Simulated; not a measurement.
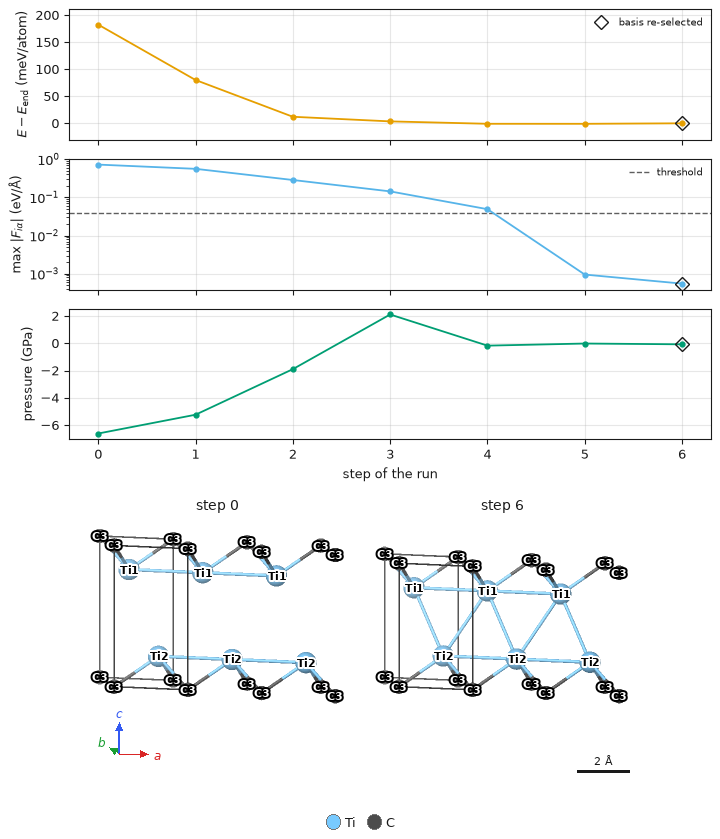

First and last geometry of a relaxation of solid Ti₂C (a generated structure, set up in P-3m1) (coarse preliminary run), with the history of the run. The picture is a ball-and-stick view of the cell of the calculation, repeated 3 × 1 × 1 with one cell outlined, seen slightly off an axis.

These are results of DFT PBE+D3(BJ), scalar-relativistic, plane waves, PAW, not measurements. (plane-wave cutoff 420 eV; k-point mesh 6 × 6 × 4; occupations gaussian; smearing width 0.1 eV; no spin polarisation; cell and atoms relaxed; force threshold 0.04 eV/Å; at most 70 steps)

Q: What do the curves and the structures tell?

A: It converged. The largest moves relative to the cell, 0.16 Å, are those of Ti1 and Ti2. Ti2 goes along +c. C stays in place. The drawn cell changes as follows: a = b 3.040 → 3.026 Å (−0.5 %), c 5.540 → 4.842 Å (−12.6 %); the volume changes by −13.4 %. Some distances before and after: Ti1–Ti2 3.685 → 3.059 Å, Ti1–Ti2 (another image) 2.893 → 2.913 Å, Ti1–Ti1 3.040 → 3.026 Å. New near contacts form: Ti1–Ti2 (3.68 → 3.06 Å). The space group stays P-3m1 (No. 164). The energy falls by 182 meV per atom in 5 accepted moves (6 points after the start). The largest force component goes from 0.73 to 0.00055 eV/Å. Pressure: −6.61 GPa at the start and −0.08 GPa at the end. The SCF was repeated once at an unchanged geometry on a basis and grid sized afresh for the cell, which shifted the energy by 0.9 meV per atom at most.

```tsv
step	E − E(0), meV/atom	largest force component, eV/Å	pressure, GPa	volume, Å³/atom	note
0	0.00	0.7259	-6.61	14.780	
1	-102.38	0.5622	-5.24	13.920	
2	-170.37	0.2866	-1.90	13.145	
3	-178.90	0.1441	2.11	12.562	
4	-183.35	0.0493	-0.17	12.793	
5	-183.40	0.0010	-0.02	12.799	
6	-182.46	0.0006	-0.08	12.799	same geometry, new basis
```

Cost: the PBE+D3(BJ) cell relaxation behind this (3 atoms in its input) took 8.6 s (wall time) on one thread of Arm Neoverse V2, with a peak memory of 0.31 GiB. The command was `dft run input.yaml --threads 1 --pin off --max-ram 2048MiB --backend cpu --events-out ev --progress --plain --runs-dir out`. The host was shared, and the program was a development build.
